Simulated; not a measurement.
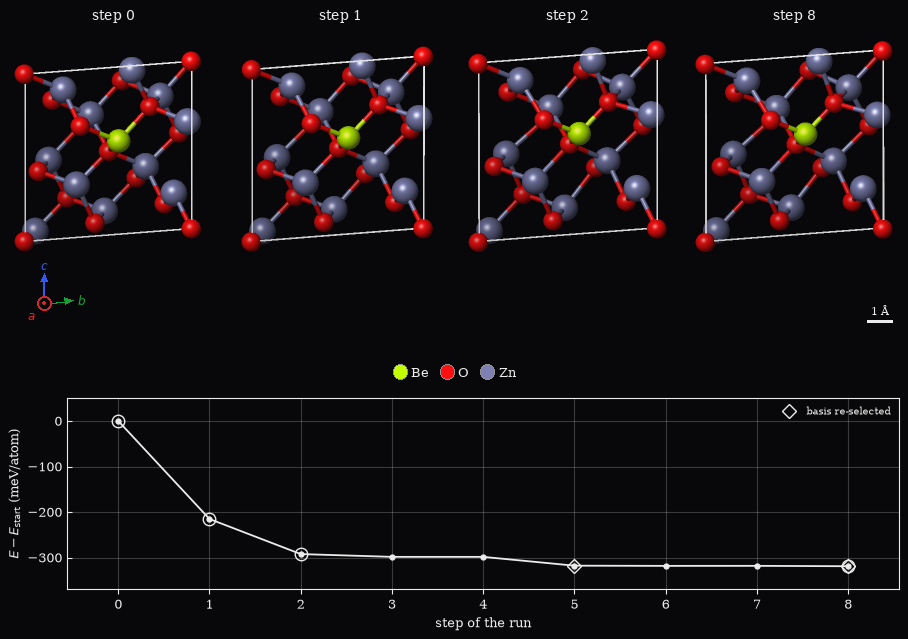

Frames of a relaxation of crystalline BeZn$_{11}$O$_{12}$ (a generated structure, set up in P1) (coarse preliminary run), marked on the history of the run. Style: ball-and-stick. Shown: the cell of the calculation (origin shifted), along the a axis.

Case: elements placed on the wurtzite lattice with unlike neighbours.

Level of theory: DFT PBE, scalar-relativistic, plane waves, PAW.

The input:
```yaml
crystal:
  lattice:
    - [4.55198749, 2.6280912, 0.0]
    - [-1.0e-08, 5.2561824, 4.9161465]
    - [4.5519875, -2.6280912, 4.9161465]
  atoms:
    - { symbol: Be, position: [0.6706723798, 0.6676243077, 0.3338539152] }
    - { symbol: O, position: [0.972884425, 0.3572893955, 0.0164794374] }
    - { symbol: O, position: [0.9724201242, 0.6842034584, 0.6926046564] }
    - { symbol: O, position: [0.9787079082, 0.0277273713, 0.3537947419] }
    - { symbol: O, position: [0.4777234186, 0.5252479301, 0.8528314642] }
    - { symbol: O, position: [0.4769734023, 0.8543397612, 0.5248495617] }
    - { symbol: O, position: [0.486574076, 0.1858732074, 0.1876943806] }
    - { symbol: O, position: [0.8966660439, 0.4373334759, 0.4399704] }
    - { symbol: O, position: [0.8998547962, 0.7722980655, 0.1041500035] }
    - { symbol: O, position: [0.8939369553, 0.102317878, 0.7756549853] }
    - { symbol: O, position: [0.3898858111, 0.6063190926, 0.2758179582] }
    - { symbol: O, position: [0.3907569396, 0.9402994061, 0.9371322331] }
    - { symbol: O, position: [0.391890624, 0.2680578346, 0.6078379009] }
    - { symbol: Zn, position: [0.1740425058, 0.1681885016, 0.833390598] }
    - { symbol: Zn, position: [0.1638994656, 0.4991838588, 0.5037444018] }
    - { symbol: Zn, position: [0.172337211, 0.829334695, 0.1696164573] }
    - { symbol: Zn, position: [0.6705467679, 0.3344124002, 0.6646788326] }
    - { symbol: Zn, position: [0.6742015349, 0.9982089978, 0.9971274171] }
    - { symbol: Zn, position: [0.0761454933, 0.2474917634, 0.2512727554] }
    - { symbol: Zn, position: [0.0838950594, 0.5830183005, 0.9213879046] }
    - { symbol: Zn, position: [0.0786318554, 0.9171076585, 0.5828897132] }
    - { symbol: Zn, position: [0.5835239325, 0.4150586912, 0.0913819392] }
    - { symbol: Zn, position: [0.5847537408, 0.7478207834, 0.7496972808] }
    - { symbol: Zn, position: [0.580471663, 0.0801253721, 0.4176985604] }
  symmetry: { detect: false }
basis:
  ecutwfc: 420
kpoints:
  mp_grid: { grid: [2, 2, 2], shift: [0.5, 0.5, 0.5] }
hamiltonian:
  xc: pbe
scf:
  occupations: { method: gaussian, width: 0.1 }
  lower_state_search: "off"
output:
  forces: true
  stress: true
  eigenvalues: true
relax:
  adjacent_minimum: "off"
  f_tol: 0.04
  max_steps: 50
  cell: { stress_tol: 0.3 }
```

Run as
```bash
dft run input.yaml --threads 4 --pin off --max-ram 9216MiB --backend cpu --events-out ev --progress --plain --runs-dir out
```

> What happens along the run?

The largest moves relative to the cell, 0.29 Å, are those of O9 and O11. O11 goes roughly along [3 1 1]. By element the largest moves are O 0.29 Å, Zn 0.11 Å, Be 0.02 Å. Cell: a 5.256 → 5.580 Å (+6.2 %), b = c 7.197 → 7.652 Å (+6.3 %), α 78.5° → 78.6°. Volume +20.1 %. Among the contacts that change: O8–Zn17 1.827 → 2.043 Å, O10–Zn18 1.802 → 2.015 Å, O11–Zn16 1.810 → 2.022 Å, O4–Zn19 1.777 → 1.985 Å. Bond angles that change, for instance: Zn15–O11–Zn16 111.3° → 100.6°, O6–Zn21–O10 107.8° → 117.5°, Zn15–O8–Zn19 111.2° → 102.3°. The space group (tolerance 0.01 Å) goes from P1 (No. 1) to Cm (No. 8). The energy falls by 319 meV per atom in 6 accepted moves (8 points after the start). The largest force component goes from 4 to 0.0043 eV/Å. The pressure goes from 42.40 to 0.03 GPa. The SCF was repeated twice at an unchanged geometry on a basis and grid sized afresh for the cell, which shifted the energy by 19.3 meV per atom at most. Energy changes below include the shifts from bases selected anew. From step 0 to 1: O atoms move most (0.12 Å), volume +8.7 %, energy −215 meV per atom. From step 1 to 2: O11 moves most (0.18 Å), volume +11.9 %, energy −77.0 meV per atom. From step 2 to 8: O6 moves most (0.03 Å), volume −1.2 %, energy −26.7 meV per atom.

| step | E − E(0), meV/atom | largest force component, eV/Å | pressure, GPa | volume, Å³/atom | note |
| --- | --- | --- | --- | --- | --- |
| 0 | 0.00 | 4.0270 | 42.40 | 9.802 |  |
| 1 | -215.24 | 2.3758 | 18.03 | 10.651 |  |
| 2 | -292.24 | 0.2664 | -4.30 | 11.913 |  |
| 3 | -298.38 | 0.1479 | 0.22 | 11.573 |  |
| 4 | -298.41 | 0.0154 | 0.00 | 11.588 |  |
| 5 | -317.73 | 0.0144 | 2.21 | 11.588 | same geometry, new basis |
| 6 | -318.19 | 0.0082 | 0.24 | 11.753 |  |
| 7 | -318.11 | 0.0040 | 0.01 | 11.772 |  |
| 8 | -318.96 | 0.0043 | 0.03 | 11.772 | same geometry, new basis |

Cost: the PBE cell relaxation behind this (24 atoms in its input) took 54 s of wall time on 4 threads of Arm Neoverse V2, with a peak memory of 0.96 GiB. The host was shared, and the program was a development build.
